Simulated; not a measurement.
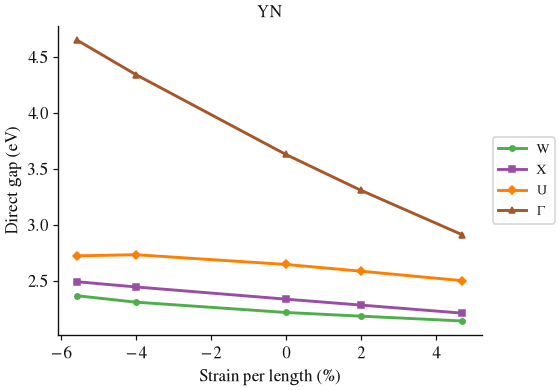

Direct gap at each named k point. The names follow the standardised cell of this lattice; in reduced coordinates of the cell that was run, W is (−0.5, −0.25, 0.25), X is (−0.5, −0.5, 0) and U is (−0.375, −0.375, 0.25).

System: zincblende YN, space group F-43m (No. 216), 2 atoms in the primitive cell, relaxed with r2SCAN; unstrained, cubic a = 5.267 Å. All lengths are scaled by the strain listed; symmetry fixes the atoms. Points keep the names and reduced coordinates of the unstrained primitive cell. Computed with an electronic-structure code: PBE, built-in PAW set, no spin polarisation, no spin-orbit coupling, 8×8×8 k mesh, 420 eV cutoff, Fermi-Dirac smearing of 0.02 eV.

How does each gap move from −5.56 % to +4.71 %?

Answer. W falls by 0.22 eV, X falls by 0.28 eV, U falls by 0.22 eV and Γ falls by 1.74 eV.

How fast do these gaps move with strain?

Answer. Straight lines through the points have slopes of −22 at W, −27 at X, −22 at U and −170 at Γ (meV for each 1 % of strain). The points bend away from straight lines by up to 0.04 eV, so these are means over the range.

The values:
| strain | W (eV) | X (eV) | U (eV) | Γ (eV) |
| --- | --- | --- | --- | --- |
| −5.56 % | 2.36 | 2.49 | 2.72 | 4.65 |
| −4 % | 2.31 | 2.44 | 2.73 | 4.34 |
| 0 % | 2.21 | 2.33 | 2.64 | 3.63 |
| +2 % | 2.18 | 2.28 | 2.58 | 3.31 |
| +4.71 % | 2.14 | 2.21 | 2.50 | 2.91 |

The smallest gap over all k points computed is 2.31, 2.31, 2.07, 1.92 and 1.72 eV in turn; it lies up to 0.42 eV under the lowest value plotted. LDA, GGA and most meta-GGA functionals understate gaps. The usual form of YN is rocksalt.

Run times: 5 timed runs behind this (PBE single point; inputs of 2 atoms) took 0.53 to 1.7 s of wall time each (median 1.3 s), on 2 to 4 threads of Arm Neoverse V2 (where recorded). Some hosts were shared, and the program was a development build.
